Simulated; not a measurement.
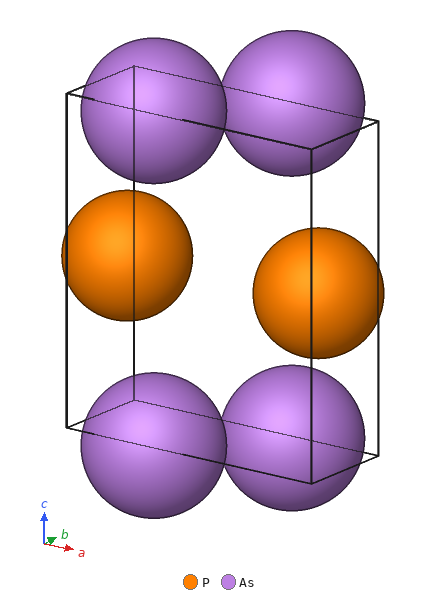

Shown here is a space-filling view of the crystal, taken slightly off an axis. The frame is the conventional unit cell; atoms at its boundary are shown with their periodic copies. Cell: a = 4.23 Å, b = 3.59 Å, c = 5.47 Å, α = 90.00°, β = 100.19°, γ = 90.00°.

It derives from a structure type filled with these elements by a generator (whether the compound takes this form wasn't checked). Earlier steps of the study may have refined or changed the cell and positions. The program was used for an electronic-structure calculation on it.

Question: Describe the crystal.

Answer: The stoichiometry is AsP. The symmetry is that of P2_1/m (No. 11), on a primitive monoclinic lattice. With Z = 2, the cell contains 2 As, 2 P. Each P atom is coordinated by two P and one As in a trigonal pyramidal arrangement (about 2.3 Å to P, 2.4 Å to As). Each As atom has two As and one P in a trigonal pyramidal arrangement (about 2.5 Å to As, 2.4 Å to P) around it.

Results below were computed with an electronic-structure code, DFT PBE, scalar-relativistic, plane waves, PAW; the settings were a plane-wave cutoff of 420 eV, k-points about 0.15 Å⁻¹ apart, Gaussian smearing of 0.1 eV, no spin polarisation.

Question: Metal or not?

Answer: No gap: in this calculation bands cross the Fermi level.

Question: What does a Bader analysis give?

Answer: As +0.08 e; P -0.08 e.

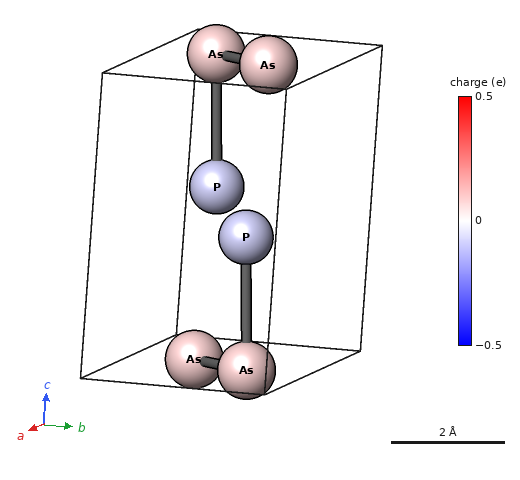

The atoms coloured by those charges. The run's cell of 4 atoms is drawn, so axes and origin can differ from the first picture.

Question: Are forces and stress small enough to call this relaxed?

Answer: Yes. All forces vanish to within 0.01 eV/Å. The pressure is 0.0 GPa, close to zero.

The PBE single point behind this (4 atoms in its input) took 3.2 min of wall time on one thread of Intel Xeon Platinum 8259CL (Skylake/Cascade Lake), with a peak memory of 1.4 GiB. Command: `dft run input.yaml --threads 1 --pin off --max-ram 2560MiB --backend cpu --events-out ev --progress --plain --runs-dir out`. The host was shared, so the time is rough. The program was a development build.
